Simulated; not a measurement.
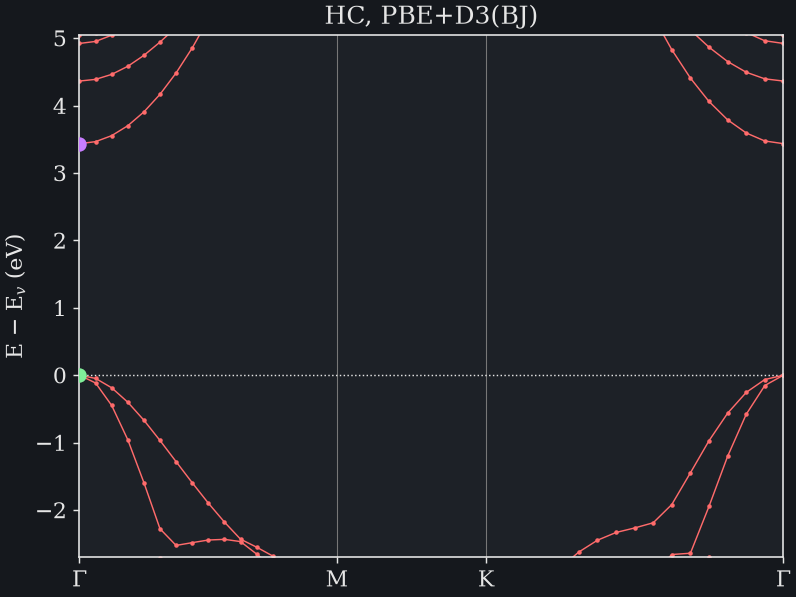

Write a caption that states what the plot shows.

Band structure of HC (slab), 4 atoms in the cell, chair type. Level of theory: DFT PBE+D3(BJ), scalar-relativistic, plane waves, PAW, no spin polarisation, 12×12×1 k mesh, 420 eV cutoff. Energies are counted from the top of the valence band.

The material is gapped. The gap along this path is 3.44 eV and direct: both edges lie at Γ. Two bands meet at the valence-band top at Γ: it is doubly degenerate (spin aside).

Cost: the PBE+D3(BJ) single point behind this (4 atoms in its input) took 50 s of wall time on one thread (processor not recorded). The program was a development build.
